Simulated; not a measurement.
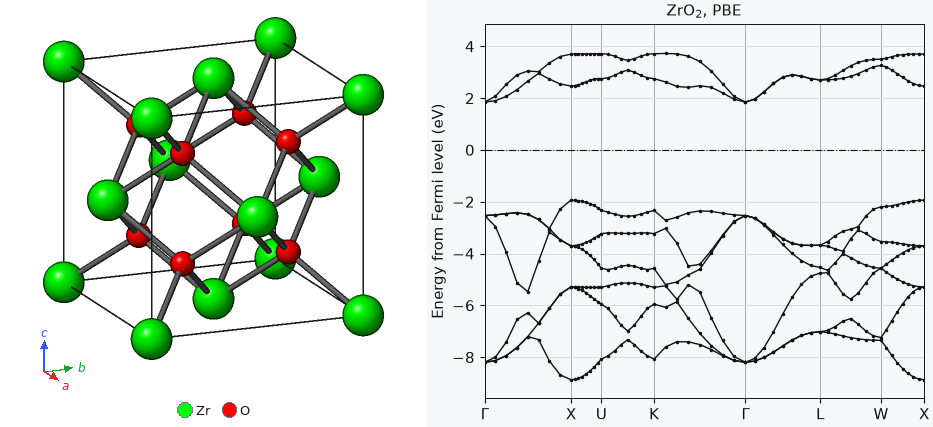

Band structure, beside the structure. Energies are counted from the Fermi level. The path runs straight from each named point to the next.

System: ZrO₂, space group Fm-3m (No. 225), 3 atoms in the cell.

DFT with PBE, PAW plane waves, no spin polarisation, 9×9×9 k mesh, 420 eV cutoff.

Is there a gap? Give its size, its kind and where the band edges lie.

Answer. The material is gapped. The gap along this path is 3.79 eV and indirect, from the valence-band top at X to the conduction-band bottom at Γ; the smallest direct gap is 4.38 eV, at Γ.

How much do the top valence band and the lowest conduction band disperse along the path?

Answer. The top valence band spans 1.7 eV and the lowest conduction band 1.4 eV.

How many bands meet at the valence-band top?

Answer. The top valence level at X is a single band, not degenerate (spin aside).

What are the direct gaps at L, U and K?

Answer. The direct gaps are 6.38 eV at L, 5.09 eV at U and 5.09 eV at K.

The structure was built from a prototype or by substitution, so it need not be a known phase. The cell is at 62 GPa in this functional.

The run behind this (3 atoms in its input) needed 16 s of wall time on one thread (processor not recorded). The program was a development build.
